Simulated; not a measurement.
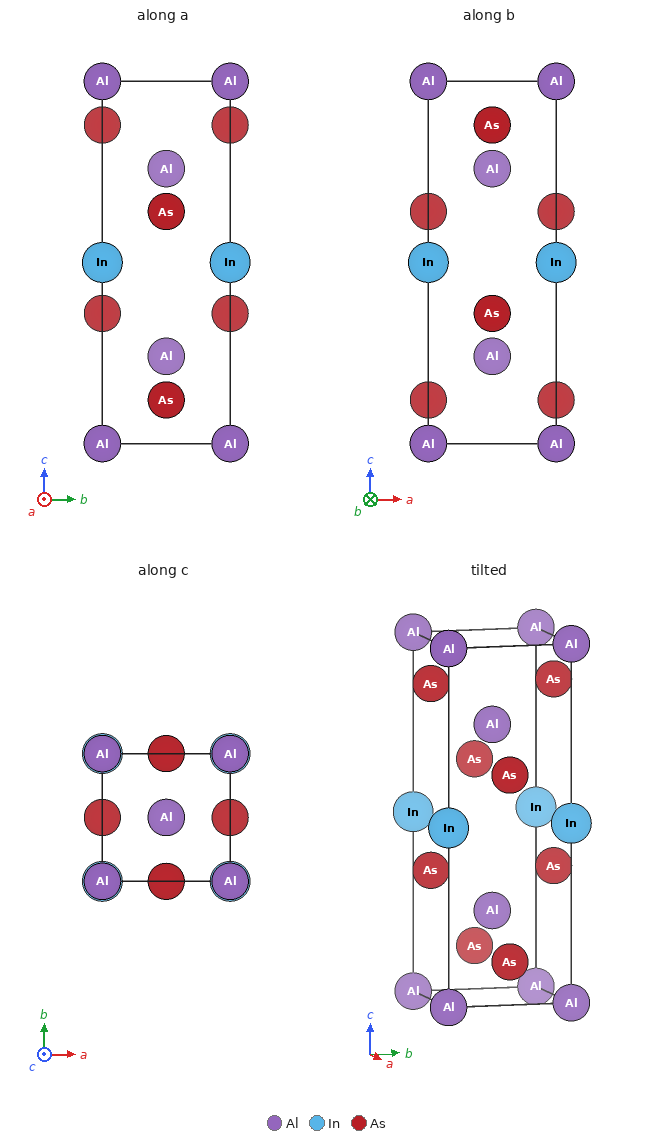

This spheres-only model is shown along the a axis, along the b axis, along the c axis and slightly off an axis. The frame is the conventional unit cell; atoms at its boundary are shown with their periodic copies.

Lattice parameters: a = 4.125 Å, b = 4.125 Å, c = 11.693 Å, α = 90.00°, β = 90.00°, γ = 90.00°.

### Give the atomic positions as a table of Wyckoff sites, with free fractional coordinates to two decimals.

Space group P-4m2 (No. 115).
| atom | site | x | y | z |
| --- | --- | --- | --- | --- |
| Al | 2f | 0.50 | 0.50 | 0.24 |
| Al | 1a | 0.00 | 0.00 | 0.00 |
| In | 1d | 0.00 | 0.00 | 0.50 |
| As | 2g | 0.00 | 0.50 | 0.12 |
| As | 2g | 0.00 | 0.50 | 0.64 |

Provenance: a structure type filled with these elements by a generator (whether the compound takes this form wasn't checked). The geometry is the end of a relaxation with DFT PBE, scalar-relativistic, plane waves, PAW.

The PBE cell relaxation behind this (8 atoms in its input) took 17 s on 4 threads of Intel Xeon Platinum 8375C (Ice Lake), with a peak memory of 0.76 GiB. The host was shared with other jobs. The program was a development build.
